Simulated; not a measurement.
Input of the run:

```
crystal:
  lattice:
    - [2.0475684963, 1.1821642225, 9.6314873813]
    - [-2.0475684963, 1.1821642225, 9.6314873813]
    - [0.0, -2.364328445, 9.6314873813]
  atoms:
    - { symbol: Bi, position: [0.3963451383, 0.3963451383, 0.3963451383] }
    - { symbol: Bi, position: [0.6036548617, 0.6036548617, 0.6036548617] }
    - { symbol: Se, position: [0.2156541439, 0.2156541439, 0.2156541439] }
    - { symbol: Se, position: [0.7843458561, 0.7843458561, 0.7843458561] }
    - { symbol: S, position: [0.0, 0.0, 0.0] }
kpoints:
  mp_grid: { grid: [8, 8, 8] }
  band_path:
    path:
      - [[0.0, 0.0, 0.0], [0.5, 0.5, 0.5], [0.823290005385, 0.176709994615, 0.5]]
      - [[0.5, -0.176709994615, 0.176709994615], [0.5, 3.643910709267e-16, 2.785569908168e-16], [0.0, 0.0, 0.0], [0.3383549973075, -0.3383549973075, 2.593310202432e-33]]
      - [[0.6616450026925, 5.192132528917e-17, 0.3383549973075], [0.5, -2.031060679327e-16, 0.5], [0.0, 0.0, 0.0]]
    npoints: 10
hamiltonian:
  xc: pbe
scf:
  occupations: { method: fermi_dirac, width: 0.02 }
  n_extra_bands: 5
output:
  forces: true
  stress: true
  eigenvalues: true
  write_density: true
  write_potential: true
  elf: true
  volumetric_format: npy
```

Command:
```bash
dft run input.yaml --threads 2 --pin off --max-ram 20275MiB --backend cpu --events-out ev --progress --plain --runs-dir out
```

Predict the main features of the band structure. The path is Γ–T–H2|H0–L–Γ–S0|S2–F–Γ.

A semiconductor. The gap along this path is 0.34 eV and direct: both edges lie at Γ. The top valence level at Γ is a single band, not degenerate (spin aside). The direct gaps are 1.17 eV at T, 0.34 eV at Γ and 1.69 eV at L.

Spin-orbit coupling is left out, which matters for Bi.

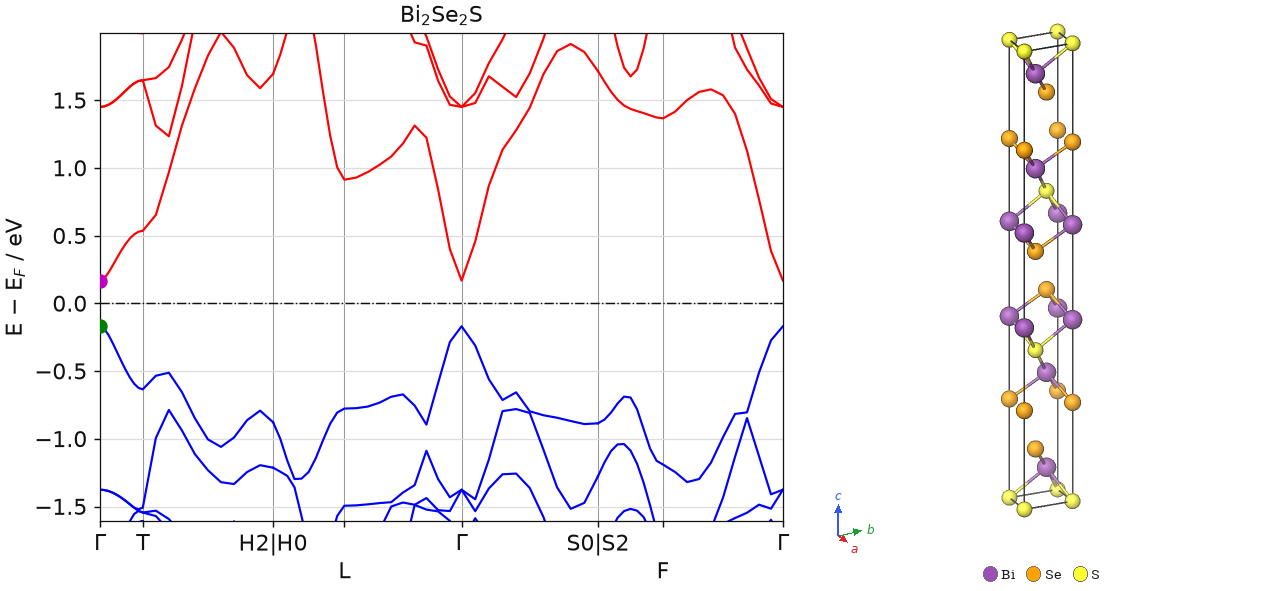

Band structure, beside the structure. Energies are counted from the Fermi level.

Cost: a run of the PBE band structure behind this (5 atoms in its input) took 11 s on 2 threads of AMD EPYC 7R13 (Zen 3), with a peak memory of 0.76 GiB. The host was shared with other jobs. The program was a development build.
